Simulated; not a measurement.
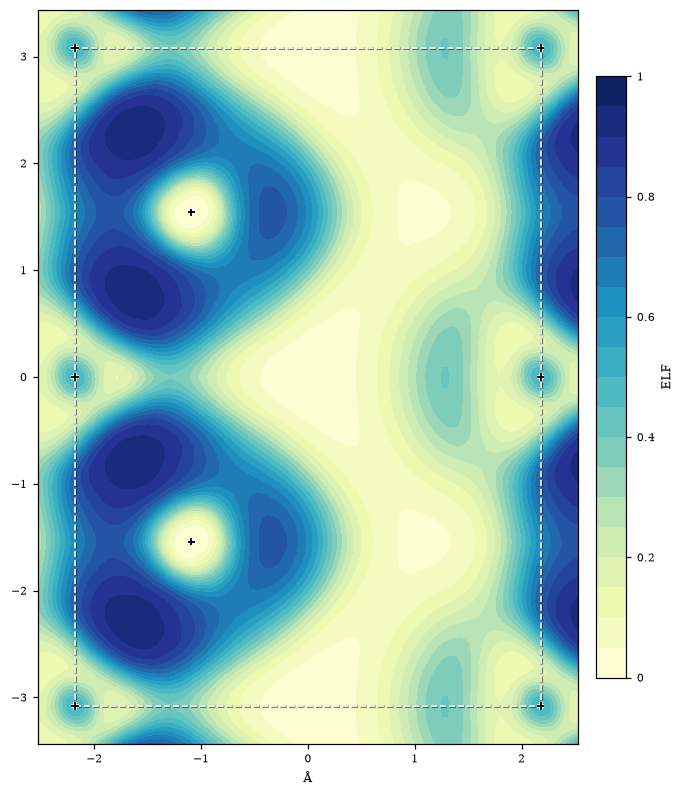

The ELF on a plane through atoms (crosses mark nuclei in the plane).

Method: DFT, PBEsol, plane-wave PAW, default files, scalar-relativistic.

Candidates:
A. SiC, a = 4.36 Å, b = 4.36 Å, c = 4.36 Å, α = 90.00°, β = 90.00°, γ = 90.00°. Space group F-43m.
B. Nb2O5, a = 12.73 Å, b = 4.88 Å, c = 5.56 Å, α = 90.00°, β = 105.05°, γ = 90.00°. Space group C2/c.

**Which system is this?**

Candidate A: SiC on the (011) plane of the conventional cell, which holds Si and C. Si–C (1.89 Å): the ELF peaks at about 0.95 between the atoms: a shared electron pair.

Of two timed runs behind this (inputs of 2 to 14 atoms), the shorter took 3.8 s of wall time and the longer 6.8 s, on 1 to 4 threads of Intel Xeon Platinum 8488C (Sapphire Rapids). The hosts were shared, and the program was a development build.
